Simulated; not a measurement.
System: MgS, space group Pm-3n (No. 223) (cell built by us, not taken from a database).

Structure:
```
CELL_PARAMETERS angstrom
6.98516 0.00000 0.00000
0.00000 6.98516 0.00000
0.00000 0.00000 6.98516
ATOMIC_POSITIONS crystal
Mg 0.50000 0.00000 0.75000
Mg 0.75000 0.50000 0.00000
Mg 0.00000 0.75000 0.50000
Mg 0.50000 0.00000 0.25000
Mg 0.25000 0.50000 0.00000
Mg 0.00000 0.25000 0.50000
S 0.00000 0.50000 0.75000
S 0.75000 0.00000 0.50000
S 0.50000 0.75000 0.00000
S 0.00000 0.50000 0.25000
S 0.25000 0.00000 0.50000
S 0.50000 0.25000 0.00000
```

Method: Born effective charges by linear response at the zone centre, in units of the proton charge, Cartesian axes of the given cell; plane waves with PAW datasets. Level: PBE, no spin polarisation.

wave cutoff 420 eV; k mesh 4×4×4; occupations fixed; pressure 0 GPa.

Describe the result: the mean Born effective charge of each atom. The cases: Mg 1; Mg 2; Mg 3; Mg 4; Mg 5; Mg 6; S 1; S 2; S 3; S 4; S 5; S 6.

All are equal in size, 1.81 e, and the charges add up to 0.00 e. S 1, S 2, S 3, S 4, S 5 and S 6 are equally anisotropic; for S 1: its diagonal components run from −2.37 to −1.53 e. The Born charge xx, in e, is 1.574 for Mg 1, 2.278 for Mg 2, 1.574 for Mg 3, 1.574 for Mg 4, 2.278 for Mg 5, 1.574 for Mg 6, −1.530 for S 1, −2.366 for S 2, −1.530 for S 3, −1.530 for S 4, −2.366 for S 5 and −1.530 for S 6. The Born charge zz, in e, is 2.278 for Mg 1, 1.574 for Mg 2, 1.574 for Mg 3, 2.278 for Mg 4, 1.574 for Mg 5, 1.574 for Mg 6, −2.366 for S 1, −1.530 for S 2, −1.530 for S 3, −2.366 for S 4, −1.530 for S 5 and −1.530 for S 6.

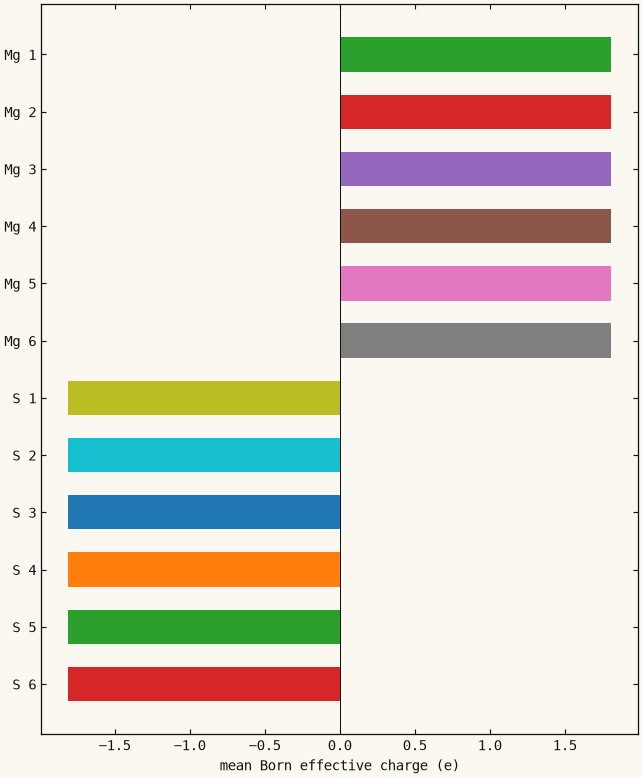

Note: response not fully shown to be converged on the k mesh.

Cost: the PBE phonon run behind this needed 15 min on one thread of Arm Neoverse V1, with a peak memory of 2.1 GiB. The command was `dft run input.yaml --threads 1 --pin off --max-ram 2560MiB --backend cpu --events-out ev --progress --plain --runs-dir out`. The host was shared with other jobs. The program was a development build.
